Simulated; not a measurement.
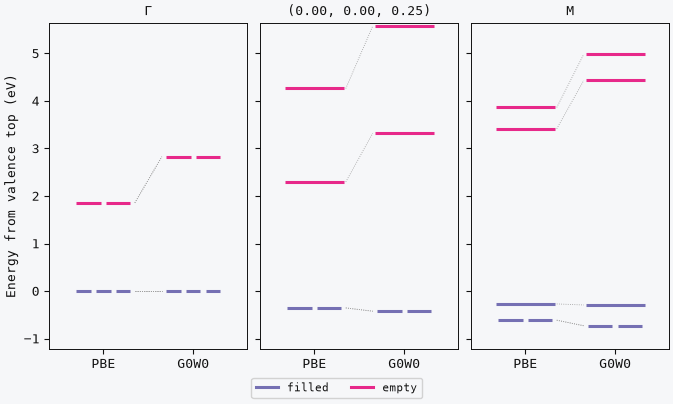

Levels at Γ, (0.00, 0.00, 0.25) and M in PBE and in G0W0, each set counted from its own valence top. Degenerate partners of corrected states are drawn at the same energy at named points, and can be missing at the others.

System: CsCl-type BaO, space group Pm-3m (No. 221), 2 atoms in the cell, relaxed with r2SCAN; cubic a = 3.319 Å. Starting point: PBE, built-in PAW set, no spin polarisation, no spin-orbit coupling, 4×4×4 k mesh, 420 eV cutoff, fixed occupations. Many-body step: G0W0 with empty bands 137, screening cutoff 140 eV and frequency treatment godby needs.

Q: By how much does the gap open?

A: Over the k points that were corrected, the smallest gap goes from 1.86 eV in PBE (direct at Γ) to 2.82 eV in G0W0 (direct at Γ), a change of +0.96 eV (+52 %).

Q: Is the correction a rigid shift of the empty levels?

A: Counted from the valence top, the lowest empty level moves by +0.96 eV at Γ, +1.02 eV at (0.00, 0.00, 0.25) and +1.02 eV at M; over the 5 points that were corrected the shifts run from +0.96 to +1.22 eV: a spread of 0.26 eV on a mean of 1.08 eV, so one scissor shift describes this level only roughly. Only two empty levels a point were corrected, so a higher one could drop under them. The top filled level also moves against the valence top, by −0.09 eV at (0.25, 0.25, −0.50).

Q: What are the quasiparticle weights at the band edges?

A: The quasiparticle weight (renormalisation factor) lies between 0.76 and 0.84 for the top filled and first empty levels.

```
           k point  PBE direct gap (eV)  G0W0 direct gap (eV)
                 Γ                 1.86                  2.82
(0.00, 0.00, 0.25)                 2.65                  3.74
                 M                 3.69                  4.72
```

The k mesh is coarse (spacing up to 0.47 Å⁻¹), so the values aren't converged. Spin-orbit coupling is left out, which matters for Ba. The usual form of BaO is rocksalt. Bands, cutoffs and mesh are finite, so these values aren't at the basis limit.

The run behind this (2 atoms in its input) took 11 s of wall time on 2 threads of Arm Neoverse V1, with a peak memory of 0.36 GiB. Command: `dft run input.yaml --threads 2 --pin off --max-ram 3686MiB --backend cpu --events-out ev --progress --plain --runs-dir out`. The host was shared with other jobs. The program was a development build.
